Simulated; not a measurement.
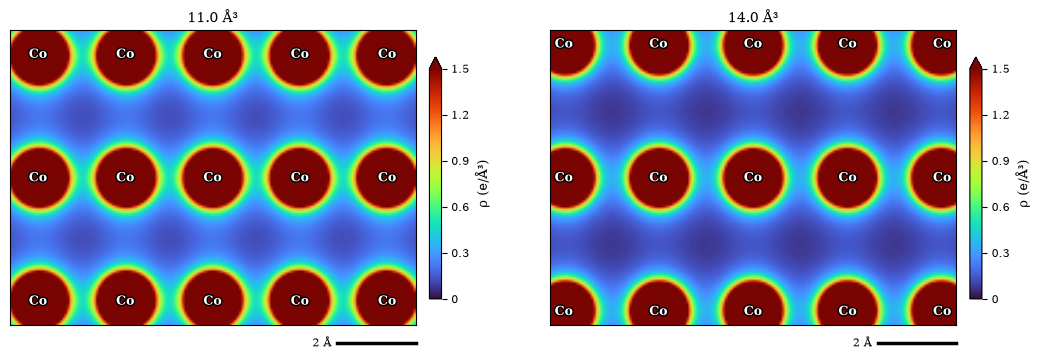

Co. The valence charge density (pseudo) of cells scaled evenly to different volumes (given per atom above each panel), on the (011) plane of each (indices in the axes of the cell below), at one length scale and on one colour scale.

A generated structure, not necessarily the stable one; computed without spin polarisation.

Computed with an electronic-structure code, DFT, BLYP, plane waves (420 eV) with PAW, scalar-relativistic.

The largest cell:

```
Co
1.0
     2.40983    0.00000    0.00000
     0.00000    2.40983    0.00000
     0.00000    0.00000    2.40983
Co
1
Direct
  0.00000 0.00000 0.00000
```

| volume (Å³/atom) | Co–Co contact in the plane (Å) | ρ at its midpoint (e/Å³) | pressure (GPa) | 
| --- | --- | --- | --- |
| 11.00 | 2.224 | 0.481 | 27.4 | 
| 11.50 | 2.257 | ? | ? | 
| 13.99 | 2.410 | 0.351 | −13.6 | 

**Estimate the missing row, and compare with the calculation.**

Over the known rows ln ρ falls by 1.69 per Å of Co–Co distance (the line through the two), which gives 0.455 e/Å³ at 2.257 Å; the calculation gives 0.449 e/Å³. For the pressure, a straight line in volume between the neighbouring rows gives 20.5 GPa; the calculation gives 16.1, lower because pressure rises ever faster on compression.

Run times: 3 timed runs behind this (BLYP equation of state) took 0.89 to 1.1 s of wall time each, on 2 threads (processor not recorded). The program was a development build.
